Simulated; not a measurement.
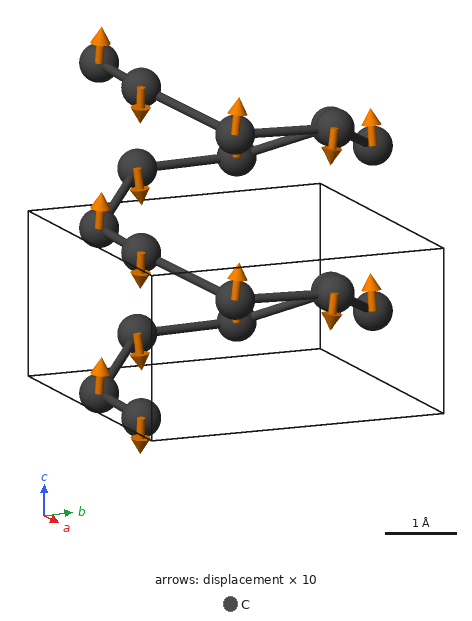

A relaxation of a crystal of C (a generated structure, set up in P4_322) (coarse preliminary run). The starting structure is drawn; orange arrows show the displacements (the part carried along by the change of the cell is left out), magnified 10 times.

Style: ball-and-stick. Shown: the cell of the calculation, repeated 1 × 1 × 2 with one cell outlined, slightly off an axis.

Method: DFT PBE, scalar-relativistic, plane waves, PAW. Set-up: plane-wave cutoff 420 eV; k-point mesh 4 × 4 × 8; occupations gaussian; smearing width 0.1 eV; no spin polarisation; cell and atoms relaxed; force threshold 0.04 eV/Å; at most 70 steps.

Describe the change and its energy.

The energy falls by 176 meV per atom in 5 accepted moves (8 points after the start). Largest force component: 2.3 eV/Å at the start, 0.0065 eV/Å at the end. The pressure goes from 49.09 to 0.12 GPa. The line search rejected the trial step at point 3 of the run, counted from 0. The SCF was repeated twice at an unchanged geometry on a basis and grid sized afresh for the cell, which shifted the energy by 8.0 meV per atom at most. The largest moves relative to the cell, 0.054 Å, are those of C atoms. The drawn cell changes as follows: a = b 4.470 → 4.664 Å (+4.3 %), c 2.390 → 2.524 Å (+5.6 %); the volume changes by +15.0 %. Among the contacts that change: C–C 1.542 → 1.710 Å, C–C 1.524 → 1.584 Å, C–C 1.479 → 1.473 Å. Bond angles that change, for instance: C–C–C 97.3° → 102.1°, C–C–C 133.3° → 129.2°, C–C–C 88.8° → 85.5°. The space group stays P4_322 (No. 95).

Cost: the PBE cell relaxation behind this (8 atoms in its input) took 38 s of wall time on one thread of Arm Neoverse V1, with a peak memory of 0.33 GiB. Launch command: `dft run input.yaml --threads 1 --pin off --max-ram 2560MiB --backend cpu --events-out ev --progress --plain --runs-dir out`. The host was shared with other jobs. The program was a development build.
